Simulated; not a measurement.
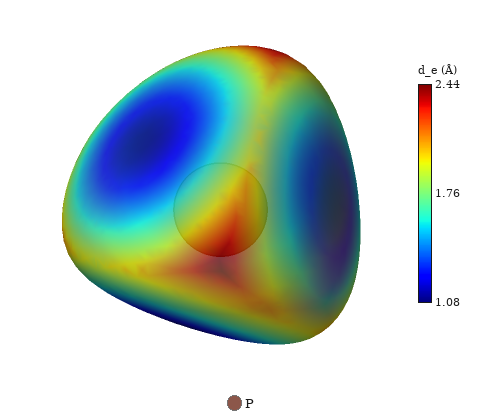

Hirshfeld surface computed for one P atom in AlP in space group P6_3mc, coloured by d_e.

The surface is where the fragment's share of the procrystal density (the sum of the densities of spherically averaged neutral Hartree-Fock atoms) equals one half. d_i and d_e are the distances from the surface to the nearest nucleus inside and outside.

Source of the atomic positions: the input geometry of an electronic-structure calculation (not necessarily at equilibrium); the starting structure was generated, so it need not be a known form of this composition.

```cif
data_structure
_symmetry_space_group_name_H-M 'P6_3mc'
_symmetry_Int_Tables_number 186
_cell_length_a 3.8666
_cell_length_b 3.8666
_cell_length_c 6.3521
_cell_angle_alpha 90.000
_cell_angle_beta 90.000
_cell_angle_gamma 120.000
_cell_volume 82.24
loop_
_atom_site_label
_atom_site_type_symbol
_atom_site_symmetry_multiplicity
_atom_site_Wyckoff_symbol
_atom_site_fract_x
_atom_site_fract_y
_atom_site_fract_z
_atom_site_occupancy
Al1 Al 2 b 0.33333 0.66667 0.00016 1
P1 P 2 b 0.33333 0.66667 0.37484 1
```

What is the shortest distance from the fragment to an atom outside it?

P–Al, 2.37 Å.

How is the surface shared among contacts (nearest atom inside ··· nearest atom outside)?

P···Al 100 %. The surface faces 4 neighbours with more than 2 % of its area each: 4 Al.

Give the size and shape of the surface.

It encloses about 15.4 Å³, has an area of about 31 Å² and a globularity of 0.96 (1 for a sphere).

Time and hardware: the r2SCAN single point behind this (4 atoms in its input) needed 1.6 s of wall time on 4 threads of Intel Xeon Platinum 8488C (Sapphire Rapids), with a peak memory of 0.6 GiB. The command was `dft run input.yaml --threads 4 --pin off --max-ram 3686MiB --backend cpu --events-out ev --progress --plain --runs-dir out`. The host was shared, so the time is rough. The program was a development build.
